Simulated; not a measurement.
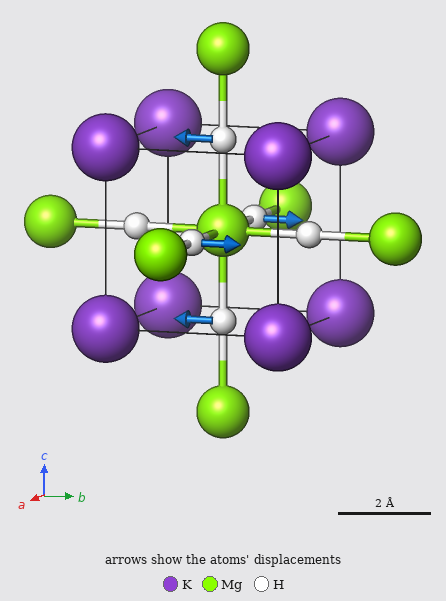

One vibrational mode of solid KMgH3 (a generated structure) at the zone centre. The blue arrows are the displacements of the atoms (eigenvector over the root of the mass), of arbitrary overall length and sign. Style: ball-and-stick. Shown: the cell of the calculation, slightly off an axis. Only the shorter bonds are drawn.

These are results of DFT PBE, scalar-relativistic, plane waves, PAW, not measurements.

Input
```yaml
crystal:
  lattice:
    - [4.0239384083, 0.0, 0.0]
    - [0.0, 4.0239384083, 0.0]
    - [0.0, 0.0, 4.0239384083]
  atoms:
    - { symbol: K, position: [0.0, 0.0, 0.0] }
    - { symbol: Mg, position: [0.5, 0.5, 0.5] }
    - { symbol: H, position: [0.0, 0.5, 0.5] }
    - { symbol: H, position: [0.5, 0.0, 0.5] }
    - { symbol: H, position: [0.5, 0.5, 0.0] }
basis:
  ecutwfc: 420
kpoints:
  mp_grid: { grid: [8, 8, 8] }
hamiltonian:
  xc: pbe
scf:
  occupations: { method: fixed }
output:
  eigenvalues: true
phonons:
  method: dfpt
  dielectric: true
  rigid_motions: translations
  eigenvectors: true
  qmesh: [2, 2, 2]
  temperatures: { t_max: 1000, t_step: 100 }
  qpath:
    path:
      - [[0.0, 0.0, 0.0], [0.0, 0.5, 0.0], [0.5, 0.5, 0.0], [0.0, 0.0, 0.0], [0.5, 0.5, 0.5], [0.0, 0.5, 0.0]]
      - [[0.5, 0.5, 0.5], [0.5, 0.5, 0.0]]
    npoints: 8
```

Launched with:
```bash
dft run input.yaml --threads 1 --pin off --max-ram 2048MiB --backend cpu --events-out ev --progress --plain --runs-dir out
```

Frequencies are those without the non-analytic (LO–TO) term.

**Give the symmetry, activity and frequency of this mode.**

This is the T₂u mode (triply degenerate; one member of the set is drawn) at 643 cm⁻¹, optical level 3 of 4, counted from below, silent by symmetry (neither infrared- nor Raman-active). The K and Mg atoms stay at rest; all motion is along b; atoms of one kind move against one another, with no net shift of their sublattice.

The PBE phonon run behind this took 2.3 min (wall time) on one thread of Intel Xeon 6975P-C (Granite Rapids), with a peak memory of 0.91 GiB. The host was shared with other jobs. The program was a development build.
